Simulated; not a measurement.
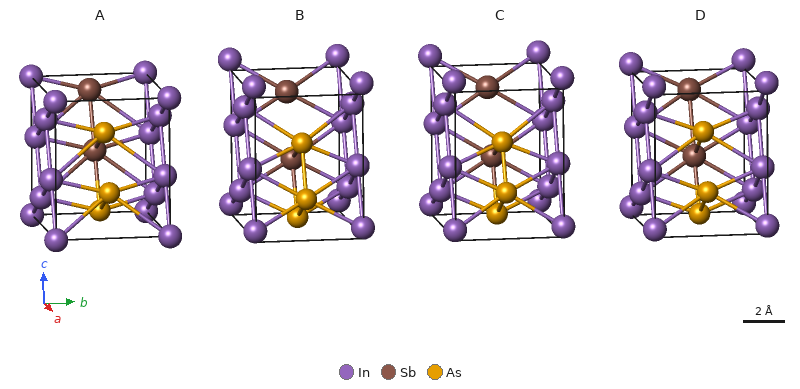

4 geometries from one relaxation of solid In5Sb2As3 (a generated structure, set up in Pm) (coarse preliminary run), in shuffled order. Style: ball-and-stick. Shown: the cell of the calculation, slightly off an axis.

Method: DFT PBE, scalar-relativistic, plane waves, PAW. Set-up: plane-wave cutoff 420 eV; k-point mesh 4 × 4 × 4; occupations gaussian; smearing width 0.1 eV; no spin polarisation; cell and atoms relaxed; force threshold 0.04 eV/Å; at most 70 steps.

Put them in the order of the run, from the start to the converged end.

Answer. A, D, B, C. They are steps 0, 3, 6, 13, at +0.520 eV per cell of the calculation, +0.299 eV per cell of the calculation, +91.8 meV per cell of the calculation relative to the last. After 12 accepted moves (13 points after the start) the energy has fallen by 0.520 eV per cell of the calculation. The largest force component goes from 0.53 to 0.0084 eV/Å. Pressure: 0.42 GPa at the start and −0.02 GPa at the end. At 1 point the geometry stayed and the basis and grid were re-selected for the new cell (energy shift of 0.7 meV per cell of the calculation at most each time). The atom that moves furthest relative to the cell is an As atom (0.82 Å along [1 0 −2]). Largest moves by element: As 0.82 Å, In 0.54 Å, Sb 0.54 Å. Cell: a 6.663 → 6.614 Å (−0.7 %), b 5.677 → 5.389 Å (−5.1 %), c 6.862 → 7.357 Å (+7.2 %), β 92.3° → 92.6°. Volume +1.0 %. Among the contacts that change: As–As 3.098 → 3.911 Å, As–In 3.668 → 2.943 Å, As–As 3.098 → 2.573 Å, In–Sb 3.668 → 3.161 Å. Bond angles that change, for instance: Sb–In–Sb 149.5° → 114.1°, In–Sb–In 149.5° → 114.1°, In–Sb–In 149.5° → 114.7°. The space group stays Pm (No. 6). Cost: 8.1 min on 4 threads of Intel(R) Xeon(R) Processor @ 2.50GHz (Skylake/Cascade Lake), on a shared host, peak memory 1.1 GiB.
